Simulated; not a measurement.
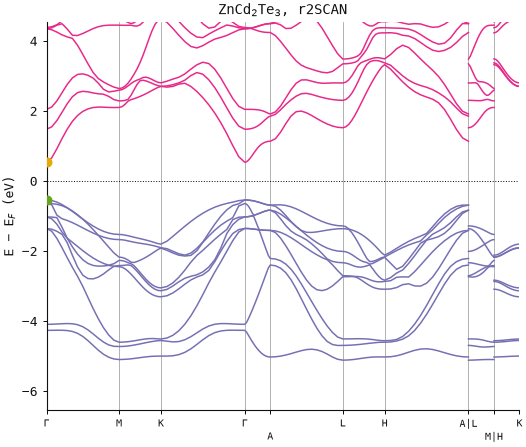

Band structure of ZnCd2Te3, space group P3m1, 6 atoms in the cell. DFT r2SCAN, scalar-relativistic, plane waves, PAW, no spin polarisation, 12×12×4 k mesh, Gaussian smearing of 0.02 eV. Energies are counted from the Fermi level.

The bands leave a gap. The gap along this path is 1.08 eV and direct: both edges lie at Γ. Two bands meet at the valence-band top at Γ: it is doubly degenerate (spin aside). The next level lies only 0.10 eV lower. The top valence band spans 1.6 eV and the lowest conduction band 2.8 eV. The direct gaps are 4.50 eV at K, 2.80 eV at L and 1.82 eV at A.

The structure is an invented one, so it need not be a known or stable phase. Spin-orbit coupling is left out, which matters for Te.

The r2SCAN single point behind this (6 atoms in its input) took 14 min (wall time) on one thread of Arm Neoverse V2, with a peak memory of 2.2 GiB. The host was shared, and the program was a development build.
